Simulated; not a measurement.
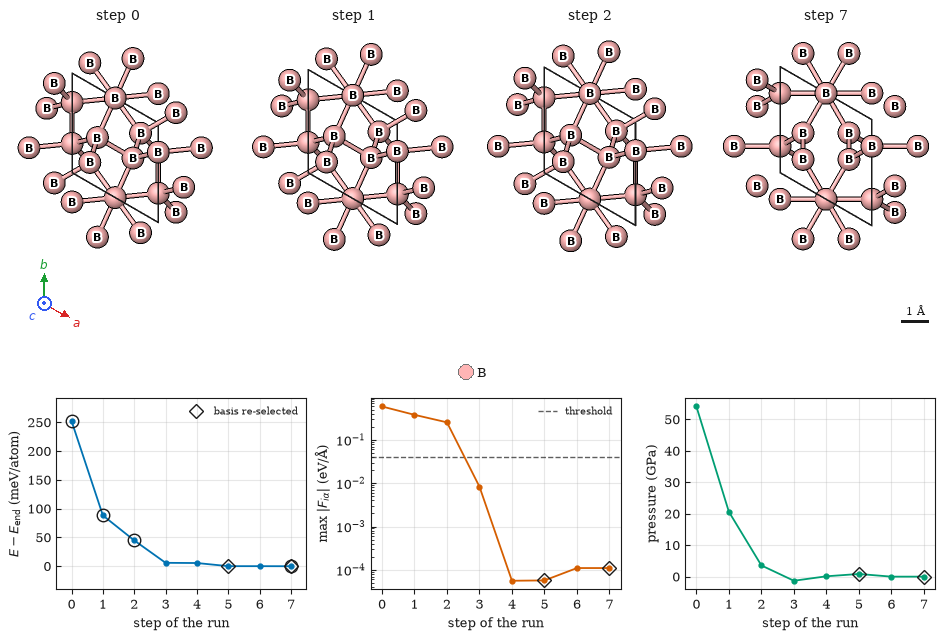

Frames of a relaxation of solid B (a generated structure, set up in Ia-3) (coarse preliminary run), marked on the history of the run. The picture is a ball-and-stick view of the cell of the calculation, seen along the c axis.

Theory: DFT PBE, scalar-relativistic, plane waves, PAW.

Input file:
```yaml
crystal:
  lattice:
    - [-2.3434805, 2.3434805, 2.3434805]
    - [2.3434805, -2.3434805, 2.3434805]
    - [2.3434805, 2.3434805, -2.3434805]
  atoms:
    - { symbol: B, position: [0.206, 0.206, 0.206] }
    - { symbol: B, position: [0.5, 0.0, 0.294] }
    - { symbol: B, position: [0.294, 0.5, 0.0] }
    - { symbol: B, position: [0.0, 0.294, 0.5] }
    - { symbol: B, position: [0.794, 0.794, 0.794] }
    - { symbol: B, position: [0.5, 0.0, 0.706] }
    - { symbol: B, position: [0.706, 0.5, 0.0] }
    - { symbol: B, position: [0.0, 0.706, 0.5] }
basis:
  ecutwfc: 420
kpoints:
  mp_grid: { grid: [6, 6, 6] }
hamiltonian:
  xc: pbe
scf:
  occupations: { method: gaussian, width: 0.1 }
  lower_state_search: "off"
output:
  forces: true
  stress: true
  eigenvalues: true
relax:
  adjacent_minimum: "off"
  f_tol: 0.04
  max_steps: 70
  cell: { stress_tol: 0.4 }
```

Launched with:
```bash
dft run input.yaml --threads 1 --pin off --max-ram 2048MiB --backend cpu --events-out ev --progress --plain --runs-dir out
```

**What happens along the run?**

The largest moves relative to the cell, 0.19 Å, are those of 8 atoms (B1, B2, B3, B4 and others). B7 goes along +a. The volume changes by +20.8 %, with a = b = c 4.059 → 4.323 Å (+6.5 %). Among the contacts that change: B1–B5 1.672 → 2.161 Å, B1–B2 1.683 → 1.765 Å. The space group (tolerance 0.01 Å) goes from Ia-3 (No. 206) to Ia-3d (No. 230). Over 5 accepted moves (7 points after the start) the energy falls by 252 meV per atom. Largest force component: 0.59 eV/Å at the start, 0.00011 eV/Å at the end. The pressure goes from 54.14 to 0.02 GPa. The SCF was repeated twice at an unchanged geometry on a basis and grid sized afresh for the cell, which shifted the energy by 5.4 meV per atom at most. The run took 10 s on 1 thread of Arm Neoverse V1, on a shared host, peak memory 0.31 GiB. Energy changes below include the shifts from bases selected anew. From step 0 to 1: volume +11.3 %, energy −164 meV per atom. From step 1 to 2: volume +7.3 %, energy −43.4 meV per atom. From step 2 to 7: B atoms move most (0.18 Å), volume +1.2 %, energy −44.8 meV per atom.

```csv
step,"E − E(0), meV/atom","largest force component, eV/Å","pressure, GPa","volume, Å³/atom",note
0,0.00,0.5895,54.14,6.435,
1,-164.20,0.3781,20.65,7.160,
2,-207.64,0.2536,3.59,7.680,
3,-246.56,0.0083,-1.29,7.795,
4,-246.91,0.0001,0.13,7.739,
5,-252.34,0.0001,0.87,7.739,"same geometry, new basis"
6,-252.37,0.0001,0.02,7.773,
7,-252.47,0.0001,0.02,7.773,"same geometry, new basis"
```
